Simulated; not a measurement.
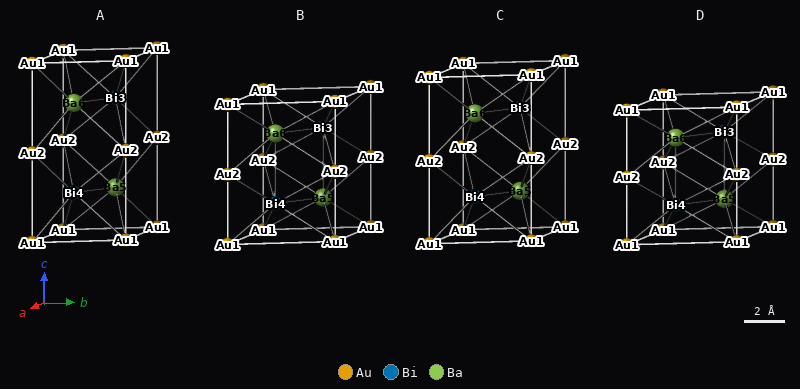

4 geometries from one relaxation of solid BaBiAu (a generated structure, set up in P6_3/mmc), in shuffled order. Style: ball-and-stick. Shown: the cell of the calculation, reduced to other axes, slightly off an axis. Lengths and directions refer to the drawn axes.

The start is a swapped structure.

All numbers below come from an electronic-structure code, DFT, PAW plane waves, r2SCAN. Set-up: plane-wave cutoff 500 eV; k-point mesh 6 × 6 × 3; occupations cold; smearing width 0.0298 eV; no spin polarisation; cell and atoms relaxed; at most 60 steps.

**Put them in the order of the run, from the start to the converged end.**

A, C, B, D. They are steps 0, 2, 5, 9, at +5.202 eV per cell of the calculation, +1.711 eV per cell of the calculation, +0.108 eV per cell of the calculation relative to the last. No atom moves by more than 0.005 Å relative to the cell. Cell: a = b 4.875 → 5.707 Å (+17.1 %), c 9.249 → 6.948 Å (−24.9 %). Volume +3.0 %. Some distances before and after: Bi3–Ba5 4.624 → 3.474 Å, Bi3–Ba6 2.815 → 3.295 Å, Au1–Ba5 3.643 → 3.725 Å, Au1–Bi3 3.643 → 3.725 Å. New near contacts form: Bi3–Ba5 (4.62 → 3.47 Å), Bi4–Ba6 (4.62 → 3.47 Å). Among the angles between lasting bonds that change: Ba5–Au2–Ba6 96.0° → 80.0°, Ba5–Au2–Ba5 84.0° → 100.0°. The space group stays P6_3/mmc (No. 194). Over 8 accepted moves (9 points after the start) the energy falls by 5.202 eV per cell of the calculation. All forces vanish by symmetry, so only the cell relaxes. The pressure goes from 12.03 to 0.02 GPa. At 1 point the geometry stayed and the basis and grid were re-selected for the new cell (energy shift of 9.4 meV per cell of the calculation at most each time).

Run time: the run behind this (6 atoms in its input) needed 2.7 min of wall time on 2 threads of Arm Neoverse V1. Launch command: `dft run input.yaml --threads 2 --pin off --max-ram 3584MiB --backend cpu --events-out ev --progress --plain --runs-dir out`. The host was shared, and the program was a development build.
